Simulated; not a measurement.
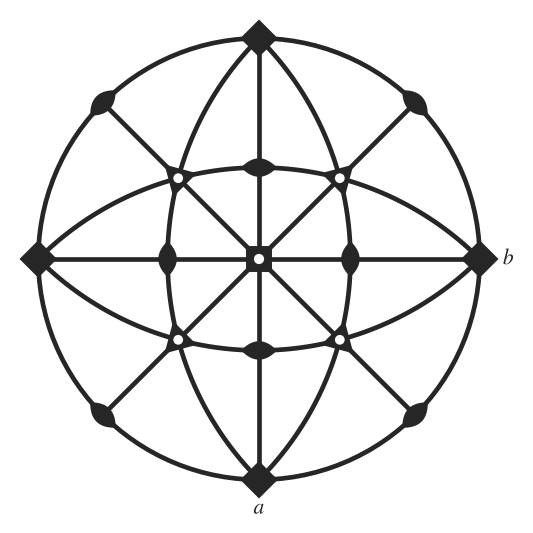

Stereographic projection: heavy lines are mirror planes (a heavy rim: a mirror in the plane of the page); lens, triangle, square and hexagon are 2-, 3-, 4- and 6-fold axes, a lens in an open square is −4, a triangle in an open hexagon −6; thin dashed diameters join the ends of axes that lie in the page; a small open circle marks inversion. The c axis points at the viewer. Computed from the symmetry operations of a computed or model structure of composition Cd, which need not be its known form.

Identify the point group and its elements.

Answer. m-3m (Oh), order 48, cubic system: three fourfold axes, four threefold axes, six twofold axes, nine mirror planes, an inversion centre.

Which physical properties does it allow?

Answer. It is centrosymmetric, so neither piezoelectric nor pyroelectric; it is not chiral.

Cost: the revPBE relaxation behind this (2 atoms in its input) took 12 s (wall time) on 2 threads of Arm Neoverse V1. The host was shared with other jobs. The program was a development build.
